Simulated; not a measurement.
GaAs (space group P-6m2, No. 187). Coordinates: the geometry relaxed with DFT PBE+D3(BJ), scalar-relativistic, plane waves, PAW; the starting structure was generated, so it need not be a known form of this composition.

```yaml
crystal:
  lattice:
    - [4.07258, 0.00000, 0.00000]
    - [-2.03629, 3.52696, 0.00000]
    - [0.00000, 0.00000, 4.37570]
  atoms:
    - { symbol: Ga, position: [0.66667, 0.33333, 0.00000] }
    - { symbol: As, position: [0.00000, 0.00000, 0.00000] }
```

Bonds are taken as As–Ga below 2.6 Å. The graph is simplified in the usual way: terminal and isolated atoms are pruned, two-connected atoms become edges.

What net does this leave?

The result is a uninodal 3-connected, two-periodic (layers) net: Ga and As are 3-connected nodes. It is the hcb net, known from graphene. The layers lie parallel to (001).

```tsv
node	links	point symbol	coordination sequence
Ga and As	3	6³	3 6 9 12 15 18 21 24
```

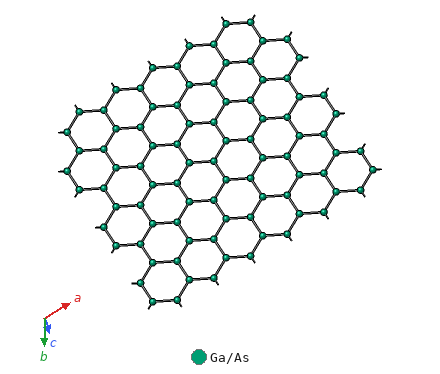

Nodes are coloured by topological kind. One layer is drawn. Edges to nodes outside the piece are drawn as stubs.

Timing: the PBE+D3(BJ) cell relaxation behind this (2 atoms in its input) needed 19 min of wall time on one thread of Arm Neoverse N1, with a peak memory of 0.67 GiB. The command was `dft run input.yaml --threads 1 --pin off --max-ram 2560MiB --backend cpu --events-out ev --progress --plain --runs-dir out`. The host was shared, and the program was a development build.
